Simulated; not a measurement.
Run report: ZnCdS$_{2}$, Wannier-function calculation

System: ZnCdS$_{2}$ (R3m, 4 atoms in the cell).
Method: maximally localised Wannier functions of PBE bands, plane waves, PAW, no spin polarisation.

The structure was built on a prototype by a generator; it need not be a known phase. The geometry comes from this level: r2SCAN. It belongs to a series of runs on one base structure; here: anion p.

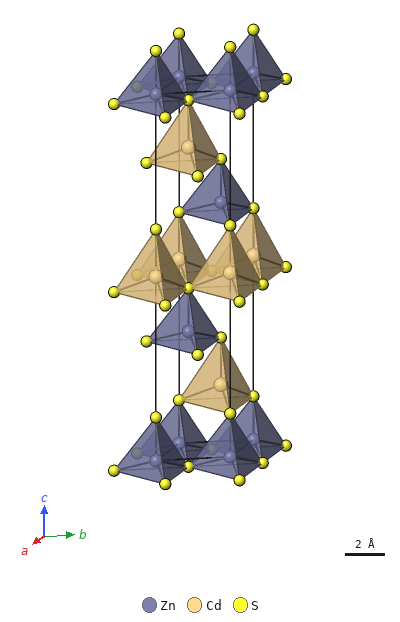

*The input geometry (polyhedral view of the cell 3 times as large as that of the calculation, set on its symmetry axes, seen slightly off an axis; polyhedra are completed across the faces of the cell). An atom can appear more than once, as a periodic image.*

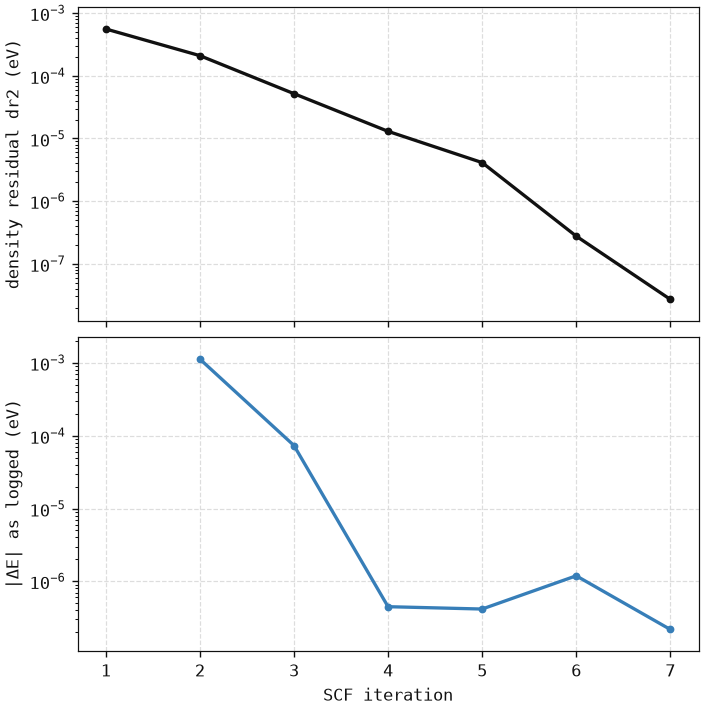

*Convergence of the self-consistent field: density residual dr2 and size of the energy change against the SCF iteration.*

The residual falls at every step.

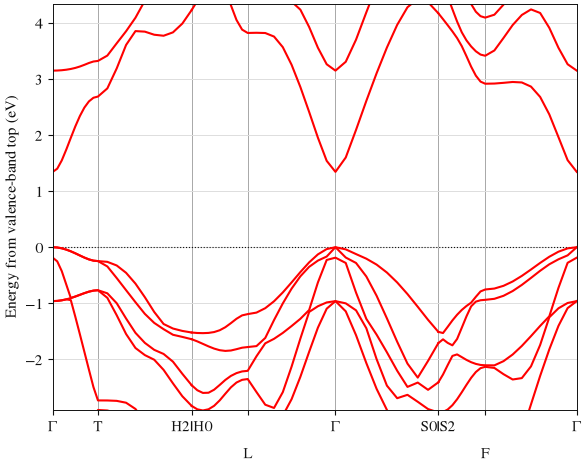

*Band structure along Γ–T–H2|H0–L–Γ–S0|S2–F–Γ, with energies from the valence-band top.*

There is a gap of 1.34 eV on this path, direct, at Γ.

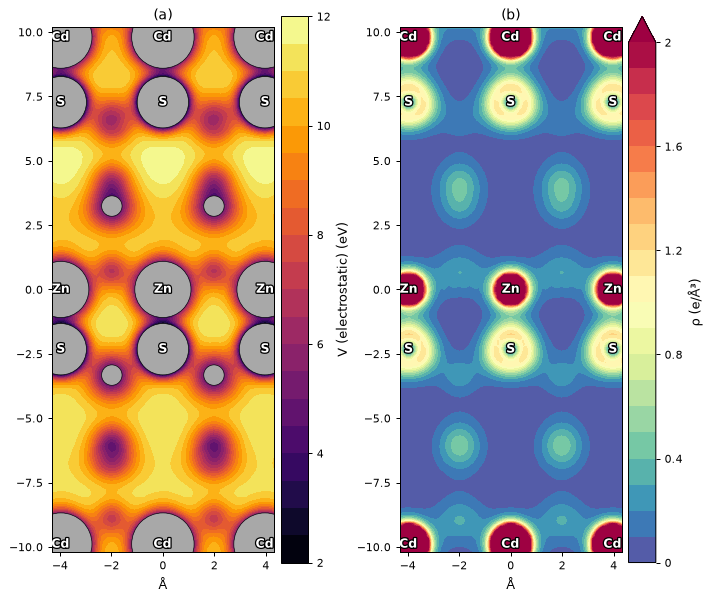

*(a) electrostatic potential (local pseudopotential plus Hartree) felt by an electron; (b) valence electron density on the (010) plane of the conventional cell. Grey discs, where drawn, cover atomic cores.*

Zn–S (2.32 Å): ρ is about 0.52 e/Å³ halfway. Away from the nuclei the density in this plane falls to 0.01 e/Å³ at its lowest. Outside the cores the potential energy rises away from the atoms and is highest about 2.4 Å from the nearest atoms; outside the discs it spans about 10 eV, and its zero is arbitrary. Core electrons are frozen (PAW), so the fields are smoothed inside the atomic spheres.

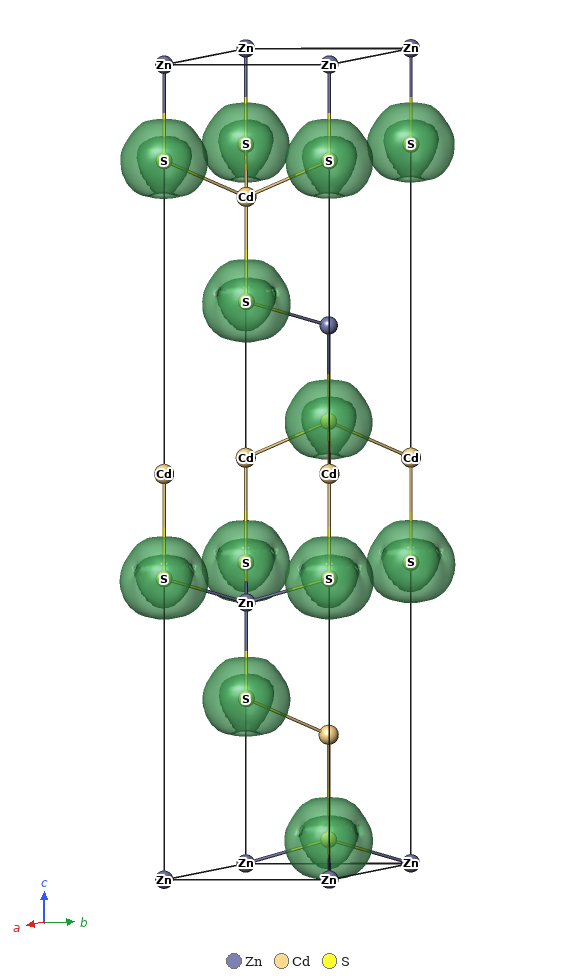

*Isosurface of the ELF at 0.8 (green), seen at an oblique angle. Core shells and regions of very low density are left out. Sticks mark near contacts. The outline is the cell set on symmetry axes.*

Values along the shortest contacts: Zn–S (2.32 Å): the ELF is about 0.55 at the midpoint. Cd–S (2.50 Å): the ELF is about 0.35 at the midpoint.

These pictures come from the run below.

Input file:
```yaml
crystal:
  lattice:
    - [1.9835785193, 1.145219592, 6.5659183017]
    - [-1.9835785193, 1.145219592, 6.5659183017]
    - [0.0, -2.2904391843, 6.5659183016]
  atoms:
    - { symbol: Zn, position: [1.0002128674, 0.0002128674, 0.0002128674] }
    - { symbol: Cd, position: [0.49799525, 0.49799525, 0.49799525] }
    - { symbol: S, position: [0.3694370194, 0.3694370194, 0.3694370194] }
    - { symbol: S, position: [0.8823548631, 0.8823548631, 0.8823548631] }
kpoints:
  mp_grid: { grid: [6, 6, 6] }
  band_path:
    path:
      - [[0.0, 0.0, 0.0], [-0.5, -0.5, -0.5], [-0.5, -0.1869479452315, -0.8130520547685]]
      - [[-0.1869479452315, 0.1869479452315, -0.5], [-9.498249755629e-17, -3.070194763205e-16, -0.5], [0.0, 0.0, 0.0], [-1.115008300969e-17, 0.3434739726157, -0.3434739726157]]
      - [[-0.3434739726157, -3.320249537584e-16, -0.6565260273843], [-0.5, -2.637875378195e-16, -0.5], [0.0, 0.0, 0.0]]
    npoints: 10
hamiltonian:
  xc: pbe
scf:
  occupations: { method: fixed }
  n_extra_bands: 6
output:
  forces: false
  stress: false
  eigenvalues: true
  wannier:
    kmesh: [6, 6, 6]
    projections: [{ species: S, l: p, shell: 3 }]
    minimise: true
    write_hr: true
    conv_tol: 1.0e-08
    max_iter: 3000
  write_density: true
  write_potential: true
  elf: true
  volumetric_format: npy
```

File wannier.win:
```
! dft wannier90 interface
! projections by site (counted from 0) and shell: 2 3P, 3 3P
! states of the run's bands (counted from 1): 17-22
! their least projectability: 0.7163
num_bands = 6
num_wann  = 6
num_iter  = 2000
conv_tol = 1e-8
conv_window = 5
guiding_centres = true
ws_search_size = 3 2 2
write_hr = true

begin unit_cell_cart
Ang
       1.9835785193202524       1.1452195919427521        6.565918301692054
      -1.9835785193202524       1.1452195919427521        6.565918301692054
                      0.0       -2.290439184322169        6.565918301615891
end unit_cell_cart

begin atoms_frac
Zn              1.0002128674             0.0002128674             0.0002128674
Cd                0.49799525               0.49799525               0.49799525
S               0.3694370194             0.3694370194             0.3694370194
S               0.8823548631             0.8823548631             0.8823548631
end atoms_frac

mp_grid = 6 6 6
```

Command:
```bash
dft run input.yaml --threads 4 --pin off --max-ram 3686MiB --backend cpu --events-out ev --progress --plain --runs-dir out
```

Log:
```
basis.fft_grid_basis auto: the FFT boxes are laid along the combinations [[1, -1, 0], [0, 1, 0], [0, -1, 1]] of the cell's own vectors, 3.967, 6.954 and 3.967 Å long. The dense box has 27×48×27 points. Along the cell's own vectors, as sized, it would have 48×48×48, 3.16 times as many. Of the 6 symmetry operations that the crystal satisfies within crystal.symmetry.tolerance (time reversal apart; of a slab, those that keep its plane) the dense box along the cell's own vectors carries 6, and the one as laid loses 4 of those. basis.fft_grid_basis: typed keeps the cell's own vectors: state it where this run's energies or levels are differenced outside the engine with another run's, or held beside a run that keeps those vectors. Those combinations have planes normal to reciprocal vector 3, as the cell's own vectors have. Each planar average written beside output.write_density, output.write_potential has a row for each plane of the box: 27. The volumetric files lie along those combinations, not along the cell's own vectors: a cube or XSF file states them, and fields.json those of NumPy files.
scf.n_extra_bands = 6 over 22 filled bands (N_el = 44.0): the run solves 28 bands
Engine: dft, aarch64-unknown-linux-gnu
Pseudopotentials: kind: paw
Pseudopotential: Zn, paw, valence charge 12, recommended cutoff 420 eV (normal), Zn.paw
Pseudopotential: Cd, paw, valence charge 20, recommended cutoff 420 eV (normal), Cd.paw
Pseudopotential: S, paw, valence charge 6, recommended cutoff 420 eV (normal), S.paw
Functional definition: PBE
  parameter kappa = 0.804
  parameter beta = 0.06672455060314922
  exchange = pbe_x(kappa = kappa, mu = beta*pi^2/3)
  correlation = pbe_c(beta = beta)
Crystal: 4 atoms, lattice volume = 89.492 Å³
Basis set: ecut = 420 eV, 1767 PW (Γ), FFT grids on a1−a2, a2, −a2+a3
Bands: 28, of which v1, the nominal top of the filled ones, is band 22 counted from 1 (21 counted from 0)
Symmetry: 6 space group operations
Space group: R3m (ITA 160), of the structure as read, at distance tolerance 4.5e-5 Å
k-points: 32 of 216 (time reversal used)
Non-local potential: Zn, projectors of the file, l = 0: 2, l = 1: 2, l = 2: 3, l = 3: 1
Non-local potential: Cd, projectors of the file, l = 0: 3, l = 1: 2, l = 2: 2, l = 3: 1
Non-local potential: S, projectors of the file, l = 0: 2, l = 1: 2, l = 2: 2
PAW form: soft (Blöchl's): semilocal exchange-correlation on the pseudo side does not see the compensation charge
PAW one-centre angular grid: Zn, 590 points (default); XC on 64 Gauss nodes
PAW one-centre angular grid: Cd, 590 points (default); XC on 64 Gauss nodes
PAW one-centre angular grid: S, 110 points (default); XC on 64 Gauss nodes
Initial density: superposition of atomic densities (neutral atoms: chi_scale 0, normalization atom), corrected by the library's trained network
Initial wavefunctions: pseudopotential atomic-orbital guess
Functional: x = pbe(κ = 0.804, μ = 0.2195149727645171), c = pbe(β = 0.06672455060314922)
SCF iter   1: F=—  HF=-13380.422103 eV  |F-HF|=—  |Δ(HF+E_count)|=         —  Δρ=6.02e-4  dr2=5.60e-4  ethr=1.77e-3  ⟨swp⟩=5.0  Hψ=3228  notcnv=0  defer=126
preconditioner: auto → Resta (q_TF=auto, 2.424 Å⁻¹)  ε∞=5.2  [insulator: Δε(μ)=1.330 eV  Ē_g=11.479 eV  n_scr=22 (ndim 8)  ℏωp=23.6 eV  f_vac=0.079  ε∞_Penn≈5.2]
SCF iter   2: F=—  HF=-13380.423229 eV  |F-HF|=—  |Δ(HF+E_count)|=   1.13e-3  Δρ=4.02e-4  dr2=2.10e-4  ethr=1.27e-6  ⟨swp⟩=2.8  Hψ=2072  notcnv=0  defer=128
SCF iter   3: F=—  HF=-13380.423302 eV  |F-HF|=—  |Δ(HF+E_count)|=   7.34e-5  Δρ=2.14e-4  dr2=5.19e-5  ethr=4.77e-7  ⟨swp⟩=2.0  Hψ=1229  notcnv=0  defer=125
SCF iter   4: F=—  HF=-13380.423302 eV  |F-HF|=—  |Δ(HF+E_count)|=   4.48e-7  Δρ=9.68e-5  dr2=1.30e-5  ethr=1.18e-7  ⟨swp⟩=2.0  Hψ=1194  notcnv=0  defer=62
SCF iter   5: F=—  HF=-13380.423301 eV  |F-HF|=—  |Δ(HF+E_count)|=   4.16e-7  Δρ=5.20e-5  dr2=4.12e-6  ethr=2.95e-8  ⟨swp⟩=2.0  Hψ=1148  notcnv=0  defer=79
SCF iter   6: F=—  HF=-13380.423303 eV  |F-HF|=—  |Δ(HF+E_count)|=   1.19e-6  Δρ=1.28e-5  dr2=2.76e-7  ethr=9.37e-9  ⟨swp⟩=2.0  Hψ=1248  notcnv=0  defer=98
SCF iter   7: F=-13380.423303 eV  HF=-13380.423303 eV  |F-HF|=1.76e-8  |Δ(HF+E_count)|=   2.18e-7  Δρ=4.99e-6  dr2=2.70e-8  ethr=2.27e-10  ⟨swp⟩=7.9  Hψ=3789  notcnv=0
SCF 1 converged in 7 iterations: F = -13380.423303 eV  dr2 = 2.70e-8
  greatest PAW one-centre occupation: 1.000 electrons in one spin orbital (limit 2), on the Cd atom at site 1 (counted from 0), in its partial waves of l = 0
NSCF: frozen V_eff on 73 k-points
NSCF: frozen V_eff on 34 k-points
the Wannier pass solved 34 of the 216 points of its mesh, and has the states at the others by symmetry: states obtained by the crystal's operations at points that were solved too leave a residual of 3.29e-13 eV (read by the count's bands and the next), within 5.56e-6 eV
SCF converged after 7 iterations
Free energy (F): -13380.423303 eV
Harris-Foulkes:  -13380.423303 eV  (|F-HF|=1.76e-8)
Internal energy: -13380.423303 eV  (E = F + TS)
E sigma→0 (E₀):  -13380.423303 eV
Fermi energy:    6.437649 eV
--- Per-component energies (eV) ---
  E_band       = -504.890696
  E_kinetic    = 849.826552
  E_local      = -6148.927886  (includes V_loc(G=0)·N_el)
  E_nonlocal   = 705.347247
  E_hartree    = 2742.837789
  E_xc         = -508.014001
  E_vxc        = -448.305335  (∫ρ·V_xc dr)
  E_paw        = -7112.811842  (= ΣΔE_a)
  E_vpaw       = -948.513325  (= ΣTr[D̂ρ^β])
  E_aug_tail   = -0.000341  (compensation charges beyond the density's cutoff)
  E_ewald      = -3908.680821
  E_smearing   = -0.000000  (= −TS)
  E_closure    = -0.000000  (closes the sum)
  Σ components = -13380.423303   (vs F -13380.423303, Δ=0.00e0)
--- Band table (eV; the first three rows and the last of 32) ---
  k-point 0: bands = ["-94.9318", "-56.0078", "-56.0078", "-55.9987", "-6.3436", "-5.6359", "-1.3056", "-1.3056", "-1.0858", "-0.8908", "-0.8908", "0.1750", "0.1750", "0.4809", "0.5213", "0.5213", "1.5074", "5.4766", "5.4766", "6.2512", "6.4376", "6.4376", "7.7807", "9.5864", "12.6223", "12.6917", "12.6917", "13.5810"]
  k-point 1: bands = ["-94.9318", "-56.0080", "-56.0078", "-55.9987", "-6.2011", "-5.5824", "-1.2568", "-1.2524", "-1.0527", "-0.9043", "-0.8839", "0.1853", "0.2129", "0.4586", "0.5209", "0.5344", "1.7607", "4.4217", "5.1477", "5.2441", "6.0374", "6.1119", "9.0017", "10.4813", "12.1571", "12.6306", "13.2380", "13.2614"]
  k-point 2: bands = ["-94.9318", "-56.0084", "-56.0079", "-55.9986", "-5.8683", "-5.5017", "-1.1768", "-1.1586", "-0.9531", "-0.8705", "-0.8440", "0.2328", "0.2827", "0.4482", "0.5321", "0.6056", "2.0846", "3.2955", "3.6282", "4.8368", "5.2406", "5.5229", "10.1465", "10.8518", "11.6879", "12.5896", "13.5627", "14.2178"]
  k-point 31: bands = ["-94.9318", "-56.0078", "-56.0078", "-55.9987", "-6.1573", "-5.8501", "-1.3029", "-1.3029", "-1.2273", "-0.8866", "-0.8866", "0.1652", "0.1652", "0.1724", "0.5171", "0.5171", "3.5353", "3.7056", "5.6704", "5.6704", "6.1900", "6.1900", "9.1240", "9.7594", "12.0085", "12.9605", "12.9605", "13.8295"]
Wannier search: line search 1 of at most 3000: gauge-dependent spread (as the search counts it) 0.4190961 Å², largest recent change 4.6e-2 Å² and fall left 6.8e-5 Å² against conv_tol 1.0e-8 Å², 0 stops escaped
```

File v_z.tsv:
```
# z_ang	v_es[eV]	v_tot[eV]
# format = dft-planar-average/11
# xc	pbe
# density_cutoff_ev	1680
# datasets	Zn=:simpson_from_first_knot:soft	Cd=:simpson_from_first_knot:soft	S=:simpson_from_first_knot:soft
# lattice	1.983578519	1.145219592	6.565918302
# lattice	-1.983578519	1.145219592	6.565918302
# lattice	0.000000000	-2.290439184	6.565918302
# sites	4
# site	30	1.983578519	1.145219592	6.570111312
# site	48	0.000000000	-0.000000000	9.809388378
# site	16	0.000000000	-0.000000000	7.277079861
# site	16	0.000000000	-0.000000000	17.380409833
0.000000	3.492531e0	-6.041722e0
0.257554	4.051744e0	-5.419116e0
0.515107	4.801370e0	-4.572915e0
0.772661	5.476639e0	-3.747577e0
1.030215	5.814468e0	-3.233930e0
1.287768	5.759281e0	-3.150594e0
1.545322	5.435273e0	-3.454898e0
1.802875	4.993520e0	-4.033578e0
2.060429	4.504018e0	-4.754264e0
2.317983	4.034990e0	-5.471273e0
2.575536	3.680585e0	-6.038470e0
2.833090	3.460407e0	-6.396393e0
3.090644	3.414710e0	-6.487395e0
3.348197	3.623983e0	-6.240704e0
3.605751	4.135904e0	-5.642219e0
3.863305	4.858681e0	-4.791033e0
4.120858	5.563808e0	-3.906038e0
4.378412	6.010280e0	-3.252541e0
4.635965	6.096630e0	-2.963668e0
4.893519	5.909120e0	-2.969872e0
5.151073	5.524957e0	-3.227101e0
5.408626	5.034465e0	-3.714416e0
5.666180	4.516881e0	-4.384871e0
5.923734	4.011523e0	-5.132940e0
6.181287	3.584992e0	-5.788224e0
6.438841	3.304826e0	-6.213944e0
6.696395	3.248541e0	-6.315266e0
```

File wannier.spreads.toml:
```
omega_i_ang2 = 16.857280986522127
omega_d_ang2 = 0.006900459183941507
omega_od_ang2 = 0.4075070970694882
omega_total_ang2 = 17.271688542775557
least_projectability = 0.7162980073111502
b_vectors_match_mmn = true
n_iter = 43
converged = true
rejected_fitted_steps = 0

[[wannier]]
r = [0.13022051706417342, 0.14463762993665846, 17.23587328035931]
spread = 2.7522820467258384

[[wannier]]
r = [-0.06006632210503066, -0.18517554442124026, 17.23587409057826]
spread = 2.752336405935239

[[wannier]]
r = [0.09790452966566643, -0.19786352713466043, 7.149214433548357]
spread = 2.897212878603945

[[wannier]]
r = [-0.1204259408441649, 0.1846335593904404, 7.149181219412671]
spread = 2.89732413344548

[[wannier]]
r = [0.017324851653576487, 0.010167277308039053, 7.597177909238522]
spread = 2.907504308911534

[[wannier]]
r = [-0.06558091061748406, 0.03791934897998429, 17.601765045029705]
spread = 3.0650287691532867

[[curvature_check]]
after_line_search = 10
omega_tilde_before_ang2 = 0.4163995697400955
krylov_steps = 26
lowest_ritz_value_ang2 = -0.03836992658264958
residual_ang2 = 3.902536700140525e-18
settled = true
first_negative_step = 3
curvature_along_ang2 = -0.03813619069112274
angle_rad = 0.26237107183931135
omega_tilde_after_ang2 = 0.41475630084214404
outcome = "escaped"

[[curvature_check]]
after_line_search = 43
omega_tilde_before_ang2 = 0.4144075562534297
krylov_steps = 19
lowest_ritz_value_ang2 = 0.005376557255091772
residual_ang2 = 4.193085183387171e-11
settled = true
outcome = "no-negative-curvature"
```

Key numbers:

| quantity | value |
| --- | --- |
| outcome | converged |
| space group (tolerance 0.01 Å) | R3m (160) |
| electrons treated | 44 |
| free energy | −13380.4233 eV |
| total spread of the Wannier functions | 17.272 Å² |
| Fermi energy | 6.438 eV |
| gap on the k-point mesh | 1.34 eV |
| hardware | 4 threads of Arm Neoverse V1, 24 GiB of memory available, shared host |
| wall time | 6.1 s (CPU time 23 s) |
| peak memory | 0.49 GiB |
